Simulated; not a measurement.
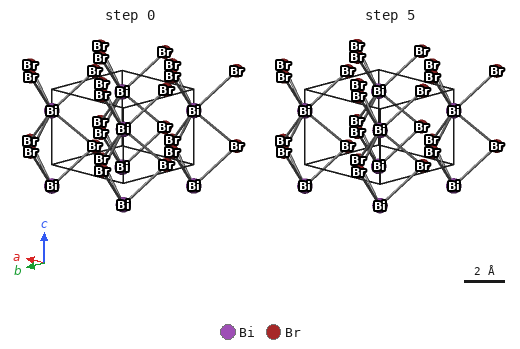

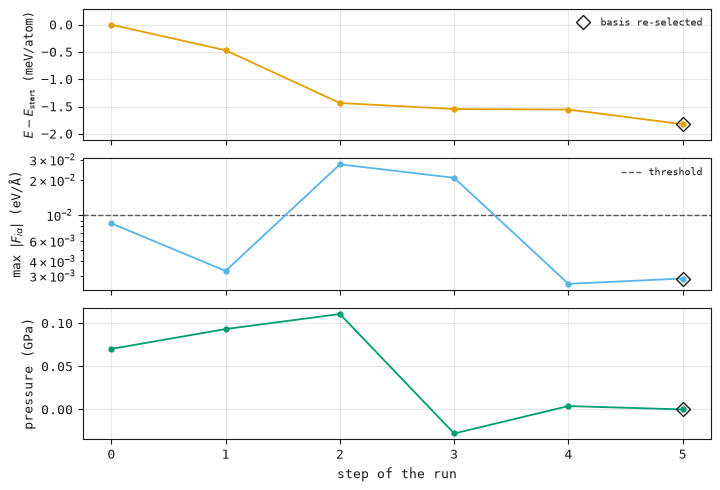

First and last geometry of a relaxation of solid BiBr₃ (built on the random type), with the history of the run. The picture is a ball-and-stick view of the cell of the calculation, seen from a free direction.

Case: random cell with space group P31m (No. 157).

Theory: DFT PBE, scalar-relativistic, plane waves, PAW. Settings: plane-wave cutoff 420 eV; k-point mesh 6 × 6 × 6; occupations gaussian; smearing width 0.02 eV; no spin polarisation; cell and atoms relaxed; force threshold 0.01 eV/Å; at most 80 steps.

What do the curves and the structures tell?

Answer. It converged. The largest moves relative to the cell, 0.10 Å, are those of Br atoms. Bi stays in place. The drawn cell changes as follows: a = b 7.234 → 7.583 Å (+4.8 %), c 3.885 → 3.878 Å (−0.2 %); the volume changes by +9.7 %. The space group stays P31m (No. 157). After 4 accepted moves (5 points after the start) the energy has fallen by 1.8 meV per atom. Largest force component: 0.0085 eV/Å at the start, 0.0029 eV/Å at the end. The pressure goes from 0.07 to 0.00 GPa. At 1 point the geometry stayed and the basis and grid were re-selected for the new cell (energy shift of 0.3 meV per atom at most each time). The run took 76 s on 1 thread of Arm Neoverse V2, on a shared host, peak memory 0.44 GiB.

```json
{"step": "0", "E − E(0), meV/atom": "0.00", "largest force component, eV/Å": "0.0085", "pressure, GPa": "0.07", "volume, Å³/atom": "44.015", "note": ""}
{"step": "1", "E − E(0), meV/atom": "-0.47", "largest force component, eV/Å": "0.0033", "pressure, GPa": "0.09", "volume, Å³/atom": "44.444", "note": ""}
{"step": "2", "E − E(0), meV/atom": "-1.44", "largest force component, eV/Å": "0.0274", "pressure, GPa": "0.11", "volume, Å³/atom": "46.640", "note": ""}
{"step": "3", "E − E(0), meV/atom": "-1.55", "largest force component, eV/Å": "0.0210", "pressure, GPa": "-0.03", "volume, Å³/atom": "47.716", "note": ""}
{"step": "4", "E − E(0), meV/atom": "-1.56", "largest force component, eV/Å": "0.0026", "pressure, GPa": "0.00", "volume, Å³/atom": "48.285", "note": ""}
{"step": "5", "E − E(0), meV/atom": "-1.82", "largest force component, eV/Å": "0.0029", "pressure, GPa": "0.00", "volume, Å³/atom": "48.285", "note": "same geometry, new basis"}
```
